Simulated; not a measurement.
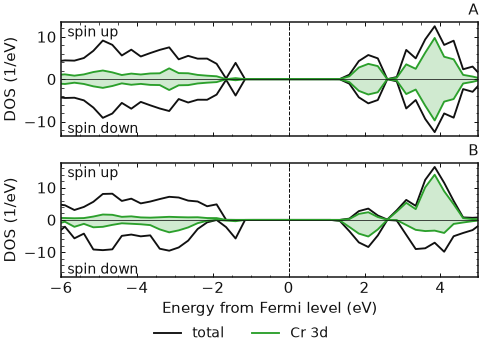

Spin-resolved densities of states of Cr$_{2}$FeO$_{4}$, space group I4_1/amd (No. 141), 14 atoms in the cell, in two magnetic states on the same cell (spin down negative; each from its own Fermi level). Computed with an electronic-structure code: DFT with PBE, PAW plane waves, Ueff = 5.12 eV on Cr d; Ueff = 5.4 eV on Fe d, spin-polarised, 4×4×4 k mesh, 420 eV cutoff.

Q: Which panel is which state: ferrimagnetic and antiferromagnetic?

A: A is antiferromagnetic (net moment 0.0 μB, local moments 20.3 μB in all, gap 2.61 eV); B is ferrimagnetic (net moment 2.0 μB, local moments 20.3 μB in all, gap 2.50 eV). Unequal spin channels mark a net moment; equal ones mean that moments cancel or are absent.

Q: Which of these states is lowest in energy?

A: The two lowest lie within 2 meV an atom, the antiferromagnetic one lower, which is too close to call at this level.

The structure was built from a prototype or by substitution, so it need not be a known phase. The atoms aren't at rest in this cell (largest force 1.1 eV/Å), so the relaxed material can differ.

Cost: of two timed runs behind this (inputs of 14 atoms), the shorter took 3 min of wall time and the longer 3.5 min, on 2 threads (processor not recorded). The program was a development build.
